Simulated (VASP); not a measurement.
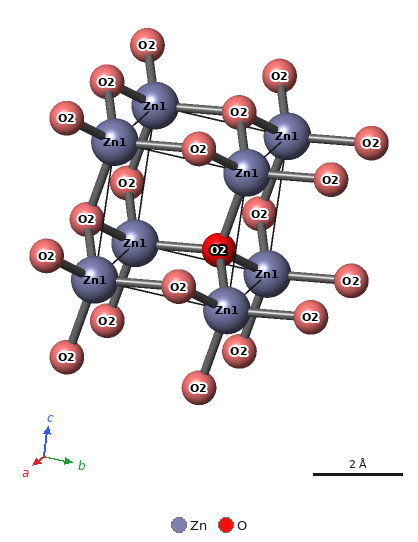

Fig. 1: The structure as given in the input (ball-and-stick view of the reduced cell, seen slightly off an axis; neighbours outside the cell are drawn fainter; atoms are numbered from 1 in the order of the input). Near neighbours in the crystal (not all of them lie inside the picture): Zn has 4 O at 1.98 Å; O has 4 Zn at 1.98 Å.

# Two runs on ZnO

System: ZnO (I-4m2, 2 atoms in the cell).
Method of run A: DFT, PBE, plane waves, PAW (VASP 6.6.1).

The structure was built on a prototype by a generator. The geometry comes from this level: r2SCAN (a point of a series of strains). 

**INCAR, run A**
```
ENCUT = 520.000000
SIGMA = 0.020000
EDIFF = 1.00e-07
GGA = PE
PREC = Accurate
IBRION = -1
ISIF = 2
ISMEAR = -1
NBANDS = 16
NELM = 120
NSW = 0
LASPH = .TRUE.
LCHARG = .FALSE.
LWAVE = .FALSE.
LREAL = .FALSE.
```

**KPOINTS, run A**
```
KPOINTS created by Atomic Simulation Environment
0
Gamma
10 10 10
0 0 0
```

**KPOINTS_OPT, run A**
```
special points
6
Reciprocal
0.0000000000 0.0000000000 0.0000000000 1
-0.5000000000 -0.5000000000 0.0000000000 1
-0.3750000000 -0.3750000000 0.2500000000 1
-0.3750000000 0.0000000000 0.3750000000 1
0.0000000000 0.0000000000 0.5000000000 1
-0.5000000000 -0.2500000000 0.2500000000 1
```

**POSCAR, run A**
```
Zn O
 1.0000000000000000
     0.0000000000000000    2.2866375930000000    2.2763938208000001
     2.2866375930000000    0.0000000000000000    2.2763938208000001
     2.2866375930000000    2.2866375930000000    0.0000000000000000
 Zn  O
   1   1
Cartesian
  0.0000000000000000  0.0000000000000000  0.0000000000000000
  1.1433187965000000  1.1433187965000000  1.1381969104000000
```

Command:
```bash
mpirun -np 1 vasp_std
```

Hardware: 1 CPU thread, shared host.

**OSZICAR and lines of OUTCAR (run A)**
```
N       E                     dE             d eps       ncg     rms          rms(c)
DAV:   1     0.950650121476E+02    0.95065E+02   -0.96579E+03  3368   0.162E+03
DAV:   2    -0.517314723462E+01   -0.10024E+03   -0.90865E+02  3584   0.295E+02
DAV:   3    -0.105023287914E+02   -0.53292E+01   -0.53073E+01  3816   0.692E+01
DAV:   4    -0.105297872065E+02   -0.27458E-01   -0.27457E-01  3952   0.501E+00
DAV:   5    -0.105298885225E+02   -0.10132E-03   -0.10132E-03  3992   0.287E-01    0.104E+01
DAV:   6    -0.888983599294E+01    0.16401E+01   -0.30091E+00  5040   0.500E+01    0.652E+00
DAV:   7    -0.891463116617E+01   -0.24795E-01   -0.78346E-01  3848   0.125E+01    0.379E+00
DAV:   8    -0.890574291439E+01    0.88883E-02   -0.11365E-01  3504   0.309E+00    0.711E-01
DAV:   9    -0.889885380392E+01    0.68891E-02   -0.12776E-02  4840   0.223E+00    0.132E-01
DAV:  10    -0.889912705520E+01   -0.27325E-03   -0.33331E-03  3376   0.447E-01    0.583E-02
DAV:  11    -0.889919827011E+01   -0.71215E-04   -0.71409E-05  3848   0.108E-01    0.122E-02
DAV:  12    -0.889920139023E+01   -0.31201E-05   -0.62016E-06  3976   0.328E-02    0.109E-02
DAV:  13    -0.889920037632E+01    0.10139E-05   -0.29260E-06  4184   0.223E-02    0.150E-03
DAV:  14    -0.889920029641E+01    0.79917E-07   -0.28917E-07  3696   0.542E-03
   1 F= -.88992003E+01 E0= -.88992003E+01  d E =-.135302E-09
       N       E                     dE             ncg
DAV:   1     0.161429972225E+04   -0.36380E+04      200
DAV:   2     0.103463824514E+04   -0.57966E+03      232
DAV:   3     0.100377007744E+04   -0.30868E+02      224
DAV:   4     0.100360205407E+04   -0.16802E+00      256
DAV:   5     0.100360153095E+04   -0.52312E-03      224
DAV:   6     0.100360152780E+04   -0.31523E-05      248
DAV:   7     0.100360152778E+04   -0.24773E-07      208
[... from OUTCAR:]
   NELECT =      18.0000    total number of electrons
 E-fermi :   1.5486
  free  energy   TOTEN  =        -8.8992002964 eV
  energy  without entropy=       -8.8992002963  energy(sigma->0) =       -8.89920030
```

For run B the input was changed thus:
```diff
-SIGMA = 0.020000
+SIGMA = 0.010000
-GGA = PE
+ALGO = Normal
+METAGGA = R2SCAN
-ISMEAR = -1
+ISMEAR = 0
-LCHARG = .FALSE.
+LCHARG = .TRUE.
+LELF = .TRUE.
```

Predict how the results change.

The total energies belong to different methods, so their difference says nothing on which is more stable or more accurate. The gap on the mesh goes from 0.66 to 1.11 eV. The pressure goes from 5.74 to −0.43 GPa. The functional changes from PBE to R2SCAN. The SCF takes 17 iterations against 14.

**OSZICAR and lines of OUTCAR (run B)**
```
N       E                     dE             d eps       ncg     rms          rms(c)
DAV:   1     0.834430217859E+02    0.83443E+02   -0.98248E+03  3376   0.165E+03
DAV:   2    -0.178086373608E+02   -0.10125E+03   -0.91811E+02  3568   0.300E+02
DAV:   3    -0.232685987400E+02   -0.54600E+01   -0.54383E+01  3856   0.712E+01
DAV:   4    -0.232964723588E+02   -0.27874E-01   -0.27872E-01  3912   0.514E+00
DAV:   5    -0.232965683821E+02   -0.96023E-04   -0.96023E-04  4008   0.284E-01    0.101E+01
DAV:   6    -0.180423321762E+02    0.52542E+01   -0.19983E+00  4464   0.531E+01    0.717E+00
DAV:   7    -0.181313296956E+02   -0.88998E-01   -0.11540E+00  3760   0.142E+01    0.360E+00
[...]
DAV:  17    -0.181407330938E+02    0.32403E-07   -0.14286E-08  1728   0.106E-03
   1 F= -.18140733E+02 E0= -.18140733E+02  d E =-.970377-143
       N       E                     dE             ncg
DAV:   1     0.157474192057E+04   -0.36776E+04      200
DAV:   2     0.979918660131E+03   -0.59482E+03      232
DAV:   3     0.947739149165E+03   -0.32180E+02      224
DAV:   4     0.947564832636E+03   -0.17432E+00      248
DAV:   5     0.947564350327E+03   -0.48231E-03      224
DAV:   6     0.947564347752E+03   -0.25745E-05      248
DAV:   7     0.947564347735E+03   -0.17405E-07      184
[... from OUTCAR:]
   NELECT =      18.0000    total number of electrons
 E-fermi :   1.0282
  free  energy   TOTEN  =       -18.1407330938 eV
  energy  without entropy=      -18.1407330938  energy(sigma->0) =      -18.14073309
```

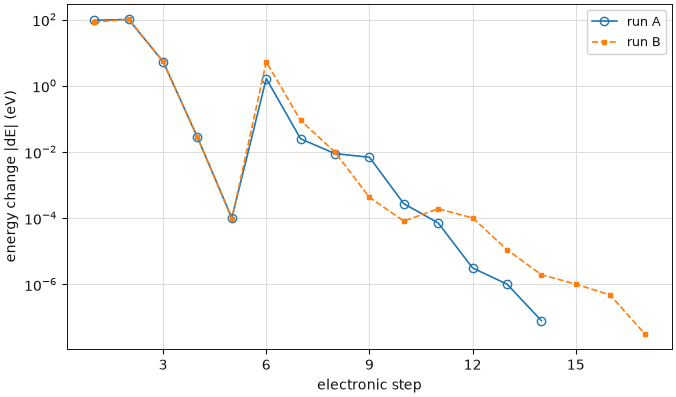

Fig. 2: Convergence of the two runs: energy change |dE| against the electronic step. Run A takes 14 steps in all, and run B takes 17.

**The two runs side by side**

```csv
quantity,run A,run B
outcome,converged,converged
free energy per atom (eV),−4.4496,−9.0704
gap on the mesh (eV),0.66,1.11
pressure (GPa),5.74,−0.43
largest force (eV/Å),0.000,0.000
SCF iterations,14,17
irreducible k-points,102,102
```

For run A: The cell is under a pressure of 5.7 GPa at this level, so it is not at its volume of zero pressure.

Wall-clock times with 2 atoms in the input: PBE single point, 12 s; r2SCAN single point, 46 s. They ran on one MPI rank of Intel Xeon 6975P-C. The times give a sense of scale, and aren't a controlled comparison. The machines were shared, so the times are rough.
